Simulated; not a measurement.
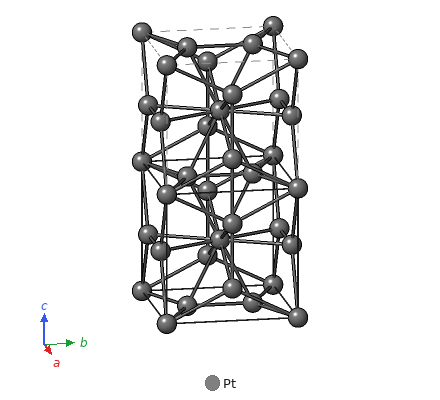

Pt (Pm-3n, No. 223): the geometry given to an electronic-structure calculation, possibly off equilibrium; the starting structure was generated, so it need not be a known form of this composition.

```
Pt
1.0
     4.96535    0.00000    0.00000
     0.00000    4.96535    0.00000
     0.00000    0.00000    4.96535
Pt
8
Cartesian
  0.0000 0.0000 0.0000
  2.4827 2.4827 2.4827
  1.2413 0.0000 2.4827
  3.7240 0.0000 2.4827
  2.4827 1.2413 0.0000
  2.4827 3.7240 0.0000
  0.0000 2.4827 1.2413
  0.0000 2.4827 3.7240
```

Question: What will a Z-contrast image along [210] show? The image is simulated as a sum over atoms of Z^1.6, blurred by a 0.50 Å probe (no channelling). The probe carries 25 % of its weight in a tail 2.5 times as wide.

Answer: The columns repeat on a rectangular net of 2.22 × 4.97 Å (plane group p2mm). The brightest columns hold 3 Pt per repeat; in falling brightness follow 1 Pt (about 35 %). Brightness is counted from the darkest point of the image. The shortest distance between visible columns is 0.56 Å in projection (between Pt columns). Along the beam the structure repeats every 11.10 Å (by the cell; the image doesn't show it).

```tsv
column	atoms along the beam per repeat	peak brightness
Pt	3 Pt	100 %
Pt	1 Pt	35 %
```

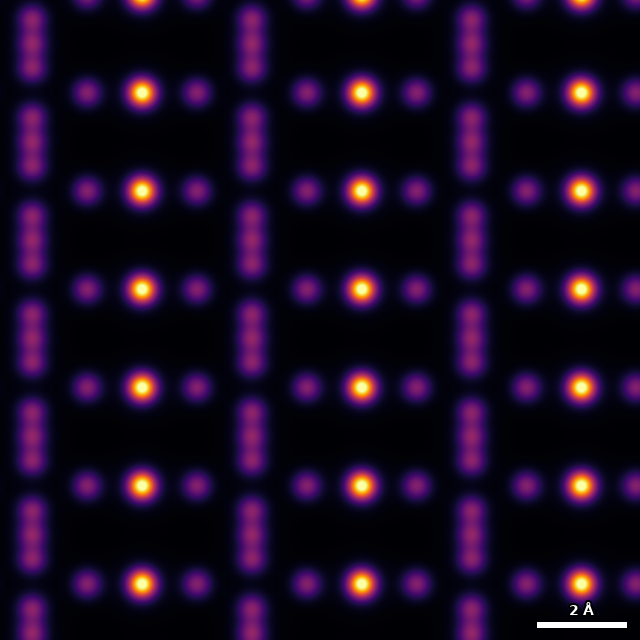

The simulated image.

Timing: the run behind this (8 atoms in its input) took 2.4 s on 4 threads of Arm Neoverse V1, with a peak memory of 0.55 GiB. Launch command: `dft run input.yaml --threads 4 --pin off --max-ram 8192MiB --backend cpu --events-out ev --progress --plain --runs-dir out`. The host was shared, and the program was a development build.
